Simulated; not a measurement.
**Single-point calculation, with input and output: PrTe (part 1 of 2)**

System: PrTe (Fm-3m, 4 atoms in the cell).
Method: DFT PBE+U, non-collinear, scalar-relativistic, plane waves, PAW, Ueff = 4 eV on Pr atom 1 f; Ueff = 4 eV on Pr atom 3 f.

The structure was built on a prototype by a generator; it need not be a known phase. The run did not end well. It belongs to a series of runs on one base structure; here: canted directions held. Figures and captions count atoms from 1; the log counts them from 0 in places.

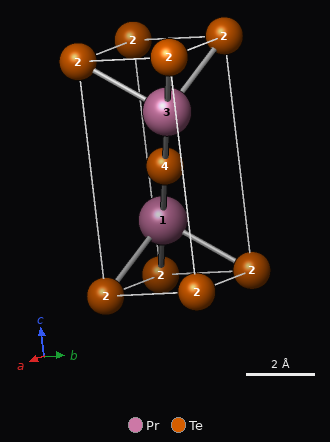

*The structure (ball-and-stick view of the reduced cell, seen slightly off an axis; atoms are numbered from 1 in the order of the input).*

Input
```yaml
crystal:
  lattice:
    - [0.0, 3.15860083, 3.15860083]
    - [3.15860083, 0.0, 3.15860083]
    - [6.31720166, 6.31720166, 0.0]
  atoms:
    - { symbol: Pr, position: [0.5, 0.5, 0.25], spin: 2.0, spin_axis: [0.0, 0.0, 1.0] }
    - { symbol: Te, position: [0.0, 0.0, 0.0] }
    - { symbol: Pr, position: [0.5, 0.5, 0.75], spin: 2.0, spin_axis: [1.0, 0.0, 0.0] }
    - { symbol: Te, position: [0.0, 0.0, 0.5] }
basis:
  ecutwfc: 420
  ecutrho_ratio: 4
kpoints:
  mp_grid: { grid: [5, 5, 5] }
hamiltonian:
  xc: pbe
  hubbard:
    sites:
      - { site: 0, l: f, u_eff: 4.0, starting_ns: [{ occupation_matrix: s0 }] }
      - { site: 2, l: f, u_eff: 4.0, starting_ns: [{ occupation_matrix: s2 }] }
    occupation_matrices:
      s0:
        spinor_matrix:
          - [[0.02046, 0.0], [0.00159, 0.0], [0.01196, 0.0], [-0.01404, 0.0], [0.0, 0.0], [0.00021, 0.0], [-0.0097, 0.0], [0.0, 0.0], [0.0, 0.0], [0.0, 0.0], [0.0, 0.0], [0.0, 0.0], [0.0, 0.0], [0.0, 0.0]]
          - [[0.00159, 0.0], [0.22312, 0.0], [-0.15664, 0.0], [-0.29864, 0.0], [0.0, 0.0], [0.15371, 0.0], [0.11982, 0.0], [0.0, 0.0], [0.0, 0.0], [0.0, 0.0], [0.0, 0.0], [0.0, 0.0], [0.0, 0.0], [0.0, 0.0]]
          - [[0.01196, 0.0], [-0.15664, 0.0], [0.52944, 0.0], [-0.11437, 0.0], [0.0, 0.0], [-0.14781, 0.0], [-0.40599, 0.0], [0.0, 0.0], [0.0, 0.0], [0.0, 0.0], [0.0, 0.0], [0.0, 0.0], [0.0, 0.0], [0.0, 0.0]]
          - [[-0.01404, 0.0], [-0.29864, 0.0], [-0.11437, 0.0], [0.76475, 0.0], [0.0, 0.0], [-0.20002, 0.0], [0.10194, 0.0], [0.0, 0.0], [0.0, 0.0], [0.0, 0.0], [0.0, 0.0], [0.0, 0.0], [0.0, 0.0], [0.0, 0.0]]
          - [[0.0, 0.0], [0.0, 0.0], [0.0, 0.0], [0.0, 0.0], [0.02, 0.0], [0.0, 0.0], [0.0, 0.0], [0.0, 0.0], [0.0, 0.0], [0.0, 0.0], [0.0, 0.0], [0.0, 0.0], [0.0, 0.0], [0.0, 0.0]]
          - [[0.00021, 0.0], [0.15371, 0.0], [-0.14781, 0.0], [-0.20002, 0.0], [0.0, 0.0], [0.13852, 0.0], [0.1143, 0.0], [0.0, 0.0], [0.0, 0.0], [0.0, 0.0], [0.0, 0.0], [0.0, 0.0], [0.0, 0.0], [0.0, 0.0]]
          - [[-0.0097, 0.0], [0.11982, 0.0], [-0.40599, 0.0], [0.10194, 0.0], [0.0, 0.0], [0.1143, 0.0], [0.34372, 0.0], [0.0, 0.0], [0.0, 0.0], [0.0, 0.0], [0.0, 0.0], [0.0, 0.0], [0.0, 0.0], [0.0, 0.0]]
          - [[0.0, 0.0], [0.0, 0.0], [0.0, 0.0], [0.0, 0.0], [0.0, 0.0], [0.0, 0.0], [0.0, 0.0], [0.02, 0.0], [0.0, 0.0], [0.0, 0.0], [0.0, 0.0], [0.0, 0.0], [0.0, 0.0], [0.0, 0.0]]
          - [[0.0, 0.0], [0.0, 0.0], [0.0, 0.0], [0.0, 0.0], [0.0, 0.0], [0.0, 0.0], [0.0, 0.0], [0.0, 0.0], [0.02, 0.0], [0.0, 0.0], [0.0, 0.0], [0.0, 0.0], [0.0, 0.0], [0.0, 0.0]]
          - [[0.0, 0.0], [0.0, 0.0], [0.0, 0.0], [0.0, 0.0], [0.0, 0.0], [0.0, 0.0], [0.0, 0.0], [0.0, 0.0], [0.0, 0.0], [0.02, 0.0], [0.0, 0.0], [0.0, 0.0], [0.0, 0.0], [0.0, 0.0]]
          - [[0.0, 0.0], [0.0, 0.0], [0.0, 0.0], [0.0, 0.0], [0.0, 0.0], [0.0, 0.0], [0.0, 0.0], [0.0, 0.0], [0.0, 0.0], [0.0, 0.0], [0.02, 0.0], [0.0, 0.0], [0.0, 0.0], [0.0, 0.0]]
          - [[0.0, 0.0], [0.0, 0.0], [0.0, 0.0], [0.0, 0.0], [0.0, 0.0], [0.0, 0.0], [0.0, 0.0], [0.0, 0.0], [0.0, 0.0], [0.0, 0.0], [0.0, 0.0], [0.02, 0.0], [0.0, 0.0], [0.0, 0.0]]
          - [[0.0, 0.0], [0.0, 0.0], [0.0, 0.0], [0.0, 0.0], [0.0, 0.0], [0.0, 0.0], [0.0, 0.0], [0.0, 0.0], [0.0, 0.0], [0.0, 0.0], [0.0, 0.0], [0.0, 0.0], [0.02, 0.0], [0.0, 0.0]]
          - [[0.0, 0.0], [0.0, 0.0], [0.0, 0.0], [0.0, 0.0], [0.0, 0.0], [0.0, 0.0], [0.0, 0.0], [0.0, 0.0], [0.0, 0.0], [0.0, 0.0], [0.0, 0.0], [0.0, 0.0], [0.0, 0.0], [0.02, 0.0]]
      s2:
        spinor_matrix:
          - [[0.02023, 0.0], [0.0008, 0.0], [0.00598, 0.0], [-0.00702, 0.0], [0.0, 0.0], [0.00011, 0.0], [-0.00485, 0.0], [0.00023, 0.0], [0.0008, 0.0], [0.00598, 0.0], [-0.00702, 0.0], [0.0, 0.0], [0.00011, 0.0], [-0.00485, 0.0]]
          - [[0.0008, 0.0], [0.12156, 0.0], [-0.07832, 0.0], [-0.14932, 0.0], [0.0, 0.0], [0.07685, 0.0], [0.05991, 0.0], [0.0008, 0.0], [0.10156, 0.0], [-0.07832, 0.0], [-0.14932, 0.0], [0.0, 0.0], [0.07685, 0.0], [0.05991, 0.0]]
          - [[0.00598, 0.0], [-0.07832, 0.0], [0.27472, 0.0], [-0.05718, 0.0], [0.0, 0.0], [-0.07391, 0.0], [-0.203, 0.0], [0.00598, 0.0], [-0.07832, 0.0], [0.25472, 0.0], [-0.05718, 0.0], [0.0, 0.0], [-0.07391, 0.0], [-0.203, 0.0]]
          - [[-0.00702, 0.0], [-0.14932, 0.0], [-0.05718, 0.0], [0.39237, 0.0], [0.0, 0.0], [-0.10001, 0.0], [0.05097, 0.0], [-0.00702, 0.0], [-0.14932, 0.0], [-0.05718, 0.0], [0.37237, 0.0], [0.0, 0.0], [-0.10001, 0.0], [0.05097, 0.0]]
          - [[0.0, 0.0], [0.0, 0.0], [0.0, 0.0], [0.0, 0.0], [0.02, 0.0], [0.0, 0.0], [0.0, 0.0], [0.0, 0.0], [0.0, 0.0], [0.0, 0.0], [0.0, 0.0], [0.0, 0.0], [0.0, 0.0], [0.0, 0.0]]
          - [[0.00011, 0.0], [0.07685, 0.0], [-0.07391, 0.0], [-0.10001, 0.0], [0.0, 0.0], [0.07926, 0.0], [0.05715, 0.0], [0.00011, 0.0], [0.07685, 0.0], [-0.07391, 0.0], [-0.10001, 0.0], [0.0, 0.0], [0.05926, 0.0], [0.05715, 0.0]]
          - [[-0.00485, 0.0], [0.05991, 0.0], [-0.203, 0.0], [0.05097, 0.0], [0.0, 0.0], [0.05715, 0.0], [0.18186, 0.0], [-0.00485, 0.0], [0.05991, 0.0], [-0.203, 0.0], [0.05097, 0.0], [0.0, 0.0], [0.05715, 0.0], [0.16186, 0.0]]
          - [[0.00023, 0.0], [0.0008, 0.0], [0.00598, 0.0], [-0.00702, 0.0], [0.0, 0.0], [0.00011, 0.0], [-0.00485, 0.0], [0.02023, 0.0], [0.0008, 0.0], [0.00598, 0.0], [-0.00702, 0.0], [0.0, 0.0], [0.00011, 0.0], [-0.00485, 0.0]]
          - [[0.0008, 0.0], [0.10156, 0.0], [-0.07832, 0.0], [-0.14932, 0.0], [0.0, 0.0], [0.07685, 0.0], [0.05991, 0.0], [0.0008, 0.0], [0.12156, 0.0], [-0.07832, 0.0], [-0.14932, 0.0], [0.0, 0.0], [0.07685, 0.0], [0.05991, 0.0]]
          - [[0.00598, 0.0], [-0.07832, 0.0], [0.25472, 0.0], [-0.05718, 0.0], [0.0, 0.0], [-0.07391, 0.0], [-0.203, 0.0], [0.00598, 0.0], [-0.07832, 0.0], [0.27472, 0.0], [-0.05718, 0.0], [0.0, 0.0], [-0.07391, 0.0], [-0.203, 0.0]]
          - [[-0.00702, 0.0], [-0.14932, 0.0], [-0.05718, 0.0], [0.37237, 0.0], [0.0, 0.0], [-0.10001, 0.0], [0.05097, 0.0], [-0.00702, 0.0], [-0.14932, 0.0], [-0.05718, 0.0], [0.39237, 0.0], [0.0, 0.0], [-0.10001, 0.0], [0.05097, 0.0]]
          - [[0.0, 0.0], [0.0, 0.0], [0.0, 0.0], [0.0, 0.0], [0.0, 0.0], [0.0, 0.0], [0.0, 0.0], [0.0, 0.0], [0.0, 0.0], [0.0, 0.0], [0.0, 0.0], [0.02, 0.0], [0.0, 0.0], [0.0, 0.0]]
          - [[0.00011, 0.0], [0.07685, 0.0], [-0.07391, 0.0], [-0.10001, 0.0], [0.0, 0.0], [0.05926, 0.0], [0.05715, 0.0], [0.00011, 0.0], [0.07685, 0.0], [-0.07391, 0.0], [-0.10001, 0.0], [0.0, 0.0], [0.07926, 0.0], [0.05715, 0.0]]
          - [[-0.00485, 0.0], [0.05991, 0.0], [-0.203, 0.0], [0.05097, 0.0], [0.0, 0.0], [0.05715, 0.0], [0.16186, 0.0], [-0.00485, 0.0], [0.05991, 0.0], [-0.203, 0.0], [0.05097, 0.0], [0.0, 0.0], [0.05715, 0.0], [0.18186, 0.0]]
    ns_hold: { iters: 8 }
scf:
  occupations: { method: gaussian, width: 0.05 }
  lower_state_search: "off"
  max_iter: 150
output:
  forces: true
  stress: true
  eigenvalues: true
  populations: true
  hubbard: { sites: [{ site: 0, l: f }, { site: 2, l: f }] }
  write_density: true
  write_potential: true
  elf: true
  volumetric_format: npy
magnetization:
  noncollinear: true
  spin_orbit: false
  spin_locking: { lock_directions: true }
```

Hardware: 4 threads of Arm Neoverse N1, 98 GiB of memory available, shared host.

Launch command:
```bash
dft run input.yaml --threads 4 --pin off --max-ram 6144MiB --backend cpu --events-out ev --progress --plain --runs-dir out
```

Cost: the run behind this (4 atoms in its input) was stopped at its time limit after 2.1 min of wall time on 4 threads of Arm Neoverse N1. The machine was shared with other jobs. The program was a development build.
